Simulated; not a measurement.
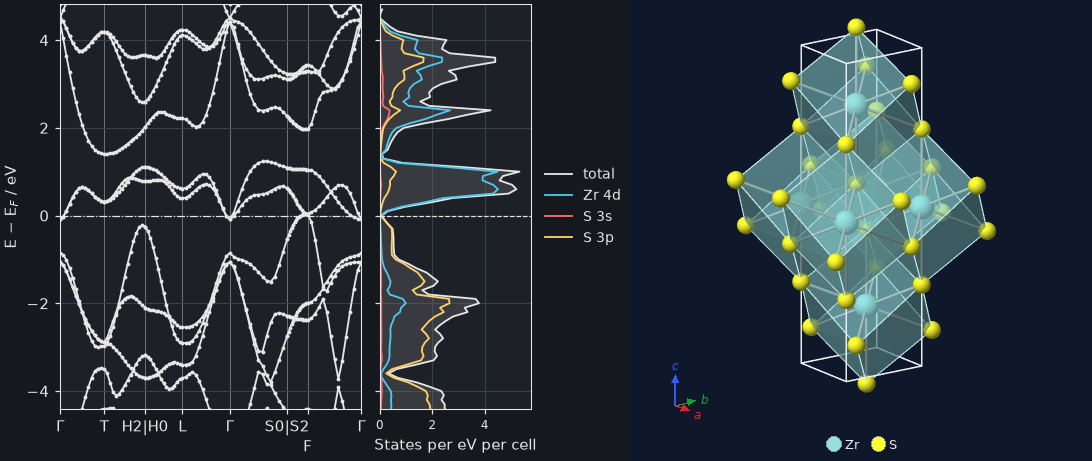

Band structure and density of states, beside the structure. Energies are counted from the Fermi level. The partial curves are projected on Löwdin-orthogonalised atomic shells.

Calculation on ZrS₂, space group R-3m, 3 atoms in the cell.

DFT PBE, scalar-relativistic, plane waves, PAW, no spin polarisation, 12×12×12 k mesh, 420 eV cutoff.

### Is there a gap at the Fermi level?

A metal: bands cross the Fermi level along this path.

### Which levels at Γ lie nearest to the Fermi level?

At Γ the nearest levels lie 0.08 eV below and 4.42 eV above the Fermi level.

### What is the density of states at the Fermi level?

The density of states at the Fermi level isn't well fixed here: it changes fast, and within 0.3 eV it runs from 0.068 to 1.9 per eV and cell.

The structure is an invented one, so it need not be a known or stable phase.

Run time: the PBE single point behind this (3 atoms in its input) took 44 s of wall time on one thread of Intel Xeon at 2.7 GHz, with a peak memory of 0.56 GiB. The host was shared with other jobs. The program was a development build.
